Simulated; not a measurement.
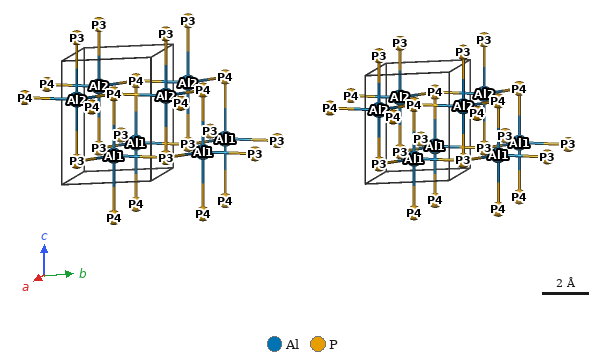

Two geometries of solid AlP (built on the h-MgO (five-fold) type), drawn at one scale. One is the start of a relaxation, the other its converged end. The picture is a ball-and-stick view of the cell of the calculation, repeated 2 × 2 × 1 with one cell outlined, seen from a free direction.

Method: DFT, PBE, plane waves, PAW. Set-up: plane-wave cutoff 420 eV; k-point mesh 12 × 12 × 6; occupations fermi dirac; smearing width 0.02 eV; no spin polarisation; cell and atoms relaxed; force threshold 0.005 eV/Å.

Q: Which geometry has the lower energy?

A: The left one is the relaxed one. No atom moves by more than 0.005 Å relative to the cell. The drawn cell changes as follows: a = b 3.855 → 4.086 Å (+6.0 %), c 4.819 → 5.502 Å (+14.2 %); the volume changes by +28.3 %. Near-neighbour distances that change, for instance: Al1–P4 2.409 → 2.751 Å, Al1–P3 2.226 → 2.359 Å. The space group stays P6_3/mmc (No. 194). Over 6 accepted moves (8 points after the start) the energy falls by 1.449 eV per cell of the calculation. All forces vanish by symmetry, so only the cell relaxes. The pressure goes from 31.75 to 0.02 GPa. At 2 points the geometry stayed and the basis and grid were re-selected for the new cell (energy shift of 20.2 meV per cell of the calculation at most each time).

The PBE relaxation behind this (4 atoms in its input) took 83 s (wall time) on 2 threads (processor not recorded). Command: `dft run input.yaml --threads 2 --pin off --max-ram 2211MiB --backend cpu --events-out ev --progress --plain --runs-dir out`. The program was a development build.
